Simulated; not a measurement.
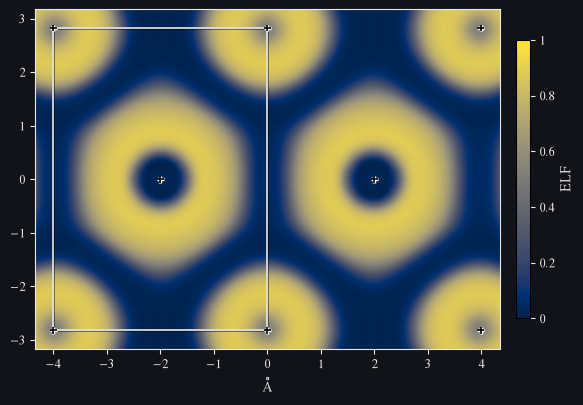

The electron localisation function on a plane through atoms (crosses mark nuclei in the plane).

These are results of DFT, PBE, plane waves, PAW, not measurements.

Candidates:
A. KF, a = 4.08 Å, b = 4.08 Å, c = 5.87 Å, α = 90.00°, β = 90.00°, γ = 90.00°. Space group I-4m2; started from the zincblende prototype, which need not be the ambient phase; changed on purpose from its base cell (biaxial xy strain -1.8%).
B. BaO, a = 3.34 Å, b = 3.34 Å, c = 3.34 Å, α = 90.00°, β = 90.00°, γ = 90.00°. Space group Pm-3m; started from the CsCl prototype, which need not be the ambient phase.
C. KBr, a = 3.99 Å, b = 3.99 Å, c = 3.99 Å, α = 90.00°, β = 90.00°, γ = 90.00°. Space group Pm-3m; started from the CsCl prototype, which need not be the ambient phase; changed on purpose from its base cell (hydrostatic strain +0.4%).

Q: Which candidate gave the map?

A: Candidate C: KBr on the (11̄0) plane of the conventional cell, which holds K and Br. K–Br (3.46 Å): the ELF is about 0.10 at the midpoint: an ionic contact with no shared pair.

Wall-clock times with 2 atoms in the input: PBE single point (2 runs), 1.8 to 2.9 s each on 4 threads; PBE relaxation, 20 s on 2 threads. The processor wasn't recorded. Each time covers all that its run computed. The program was a development build.
